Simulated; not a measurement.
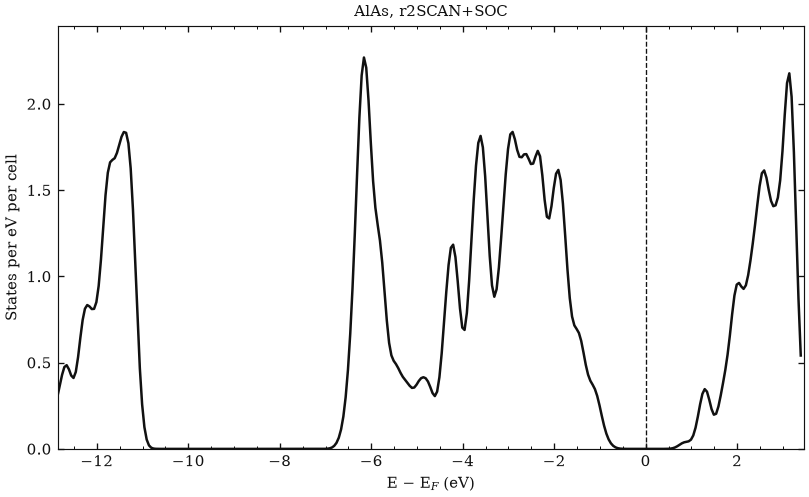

Density of states. Energies are counted from the Fermi level, put mid-gap where there is a gap. The curve is built from the levels of the k mesh with Gaussians 0.3 eV wide, which also blur the band edges.

System: AlAs, space group F-43m (No. 216), 2 atoms in the cell, zincblende type.

```yaml
crystal:
  lattice:
    - [0.00000, 2.83892, 2.83892]
    - [2.83892, 0.00000, 2.83892]
    - [2.83892, 2.83892, 0.00000]
  atoms:
    - { symbol: Al, position: [0.00000, 0.00000, 0.00000] }
    - { symbol: As, position: [0.25000, 0.25000, 0.25000] }
```

DFT, r2SCAN with spin-orbit coupling, plane waves, PAW, 8×8×8 k mesh, 500 eV cutoff.

> Is there a gap at the Fermi level, and how wide?

There is a gap; over the k points computed it is 1.72 eV (indirect; the smallest direct gap is 2.54 eV).

> Where is the tallest peak of the filled states in the window?

Within the window shown, the tallest peak of the filled states lies 5.3 eV under the valence-band top, at about 2.3 states per eV and cell.

> How wide is the upper valence band?

The upper group of valence states starts about 5.7 eV under the valence-band top (which lies at −0.9 eV on this axis), with a gap beneath it; it holds about 6 electrons a cell.

The run behind this (2 atoms in its input) took 10 s (wall time) on one NVIDIA H100 GPU, with 2 threads of AMD EPYC 7R13 (Zen 3). The host was shared, so the time is rough. The program was a development build.
